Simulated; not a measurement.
Run report: Ir, geometry relaxation

Ir (I4₁/amd, 2 atoms in the cell), set up with DFT, PBE, all-electron LAPW, scalar-relativistic.

It belongs to a series of runs on one base structure; here: beta_tin relaxed under pressure, LAPW.

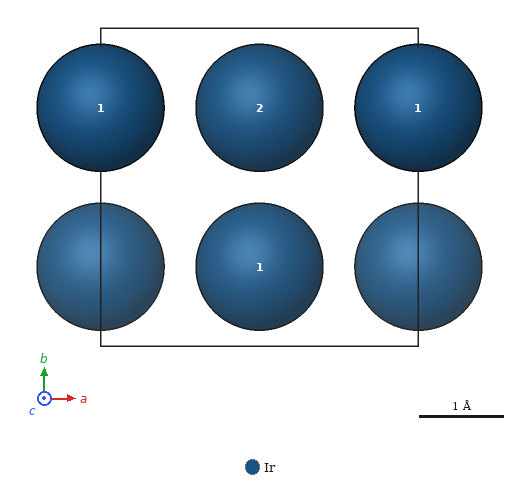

The input geometry (spheres-only view of the cell 2 times as large as that of the calculation, set on its symmetry axes, along the c axis; atoms are numbered from 1 in the order of the input). An atom can appear more than once, as a periodic image.

Input file:
```yaml
crystal:
  lattice:
    - [-1.9121886326, 1.9121886326, 1.0450273149]
    - [1.9121886326, -1.9121886326, 1.0450273149]
    - [1.9121886326, 1.9121886326, -1.0450273149]
  atoms:
    - { symbol: Ir, position: [-0.375, -0.125, -0.25] }
    - { symbol: Ir, position: [0.375, 0.125, 0.25] }
kpoints:
  mp_grid: { grid: [21, 21, 21] }
scf:
  occupations: { method: fermi_dirac, width: 0.08 }
hamiltonian:
  xc: pbe
  pseudopotentials: { kind: all_electron, lapw: { basis_error: 0.0005 } }
output:
  forces: true
  stress: true
  eigenvalues: true
relax:
  f_tol: 0.005
  max_steps: 12
  cell: { p_target: 1200.0, stress_tol: 0.6 }
```

Machine: 1 thread of Arm Neoverse N1, 24 GiB of memory available, shared host.

Launched with:
```bash
dft run input.yaml --threads 1 --pin off --max-ram 3584MiB --backend cpu --events-out ev --progress --plain --runs-dir out
```

Output:
```
The last accepted step is kept in [file] (removed where the run ends without a failure and the disk answers)
LAPW: plane waves up to 13.896 Å⁻¹, error target 5.0e-4 eV per atom; small_component_spin mean_spin; Ir in spheres of 0.961 Å, 49 of its electrons in bands, Dirac shells [] (how accurate: hamiltonian.pseudopotentials.lapw.basis_error, Limitations)
Engine: dft, aarch64-unknown-linux-gnu
Pseudopotentials: kind: all_electron
Pseudopotential: Ir, LAPW, valence charge 49, lapw/all_electron/scalar/gaussian/Ir, Koelling and Harmon's equation, gaussian nucleus
Functional definition: PBE
  parameter kappa = 0.804
  parameter beta = 0.06672455060314922
  exchange = pbe_x(kappa = kappa, mu = beta*pi^2/3)
  correlation = pbe_c(beta = beta)
Error: memory limit exceeded: the `scf loop` phase needs 4.09 GiB against the run's memory maximum of 3.50 GiB; largest carriers: full-potential basis 1.47 GiB, full-potential states 1.42 GiB, wavefunctions 0.76 GiB, unmodelled-tail allowance 0.28 GiB, density mixer 0.04 GiB; a smaller basis.ecutwfc or, where none is typed, a larger hamiltonian.pseudopotentials.lapw.basis_error lowers the `full-potential` rows, and so do fewer k-points and bands; wavefunction blocks cannot be spilled: the run varies the cell
with nothing else changed it takes a maximum of at least 4.09 GiB, with nothing to spare, and 4.50 GiB leaves up to a tenth: --max-ram 4.50GiB where that set the maximum, else more of the term that did, and with no share typed, where 4.50 GiB is over 0.88 of the host's memory or its container's limit, a share of 0.88 or more that holds the maximum too (--max-ram-frac F), where one does; The budget is ten elevenths of this run's memory maximum, which was set by `override`, `--max-ram`. Only more of that lifts it, as far as the next of its terms, where there is one: `probe`, the memory found free on the host or within its container's limit (plus what this process already holds); `hard-limit-fraction`, `--max-ram-frac`'s share of the host's memory or its container's limit, at most the whole. Or run on fewer --threads (every phase holds memory for each worker), or reduce the deck (k-points, bands, cutoff, basis.xc_grid; a resume cannot: its deck is fixed); --dry-run prints the memory plan (there is none under scf.eigensolver.kind: dense, nor of a phonons: deck that is refused for the q-mesh of its integrals; under relax.cell it leaves out what runs after the relaxation; the manual's page Python interface lists what else it leaves out, under The engine at run.memory_plan())
```

Outcome:

```json
{"quantity": "outcome", "value": "refused by the program"}
{"quantity": "space group (tolerance 0.01 Å)", "value": "I4₁/amd (141)"}
```

Diagnosis:

The program refused the input: “memory limit exceeded: the `scf loop` phase needs 4.09 GiB against the run's memory maximum of 3.50 GiB; largest carriers: full-potential basis 1.47 GiB, full-potential states 1.42 GiB, wavefunctions 0.76 GiB, unmodelled-tail allowance 0.28 GiB, density mixer 0.04 GiB …”

The run behind this (2 atoms in its input) lasted 3.6 s of wall time on one thread of Arm Neoverse N1. The machine was shared with other jobs. The program was a development build.
